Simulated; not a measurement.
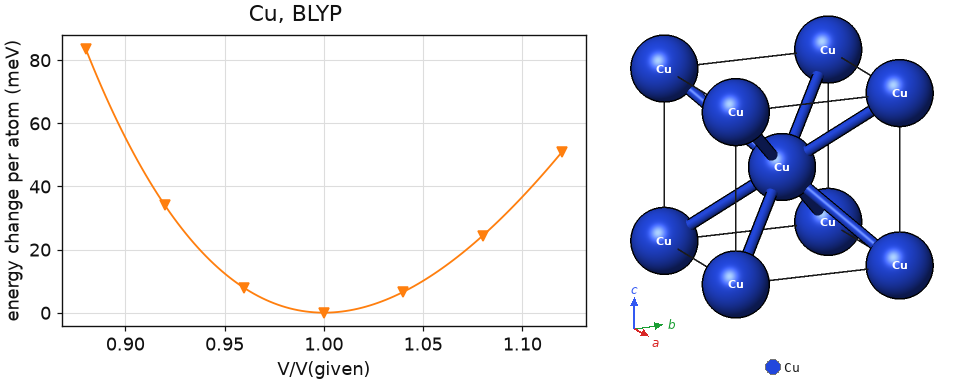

The figure shows the energy change per atom against V/V(given) for Cu, space group Im-3m (No. 229). The conventional cell is drawn beside the plot.

Structure:
```yaml
crystal:
  lattice:
    - [-1.47191, 1.47191, 1.47191]
    - [1.47191, -1.47191, 1.47191]
    - [1.47191, 1.47191, -1.47191]
  atoms:
    - { symbol: Cu, position: [0.00000, 0.00000, 0.00000] }
```

Method: plane-wave DFT, scalar-relativistic PAW made under PBE with cores redone for the functional, no dispersion; the given relaxed cell is scaled uniformly, energy at zero smearing counts from the unscaled cell, pressure at the given Fermi-Dirac smearing is positive in compression. Level: BLYP, no spin polarisation.

- wave cutoff: 420 eV
- smearing width: 0.1 eV
- k mesh: 17×17×17

V(given) is 12.76 Å³/atom.

This calculation gives: equilibrium volume 12.76 Å³/atom and bulk modulus 112 GPa.

Now the level changes from BLYP to PBEsol, each curve being scaled from that level's own relaxed cell. What happens?

The equilibrium volume falls from 12.76 to 11.35 Å³/atom (−11 %) and the bulk modulus rises from 112 to 166 GPa (+48 %).

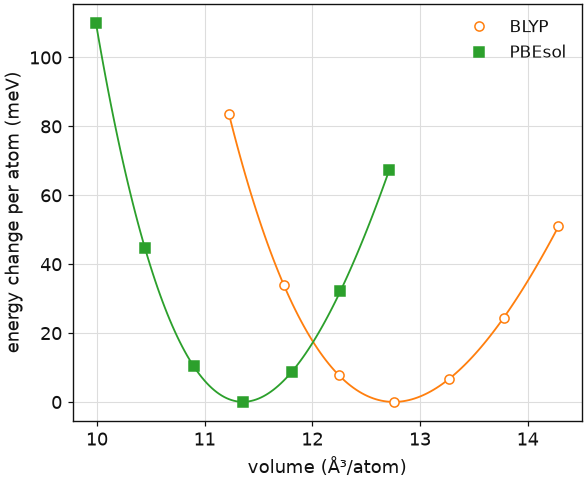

The two results together.

V0 and the bulk modulus come from third-order Birch–Murnaghan fits.

Wall-clock times: PBEsol equation of state (7 runs), 0.76 to 1.2 s each on 2 threads of Intel Xeon 6975P-C (Granite Rapids); BLYP equation of state (7 runs), 1.6 to 2.6 s each on 2 threads (processor not recorded). Each time covers all that its run computed. Some hosts were shared, so the times are rough. The program was a development build.
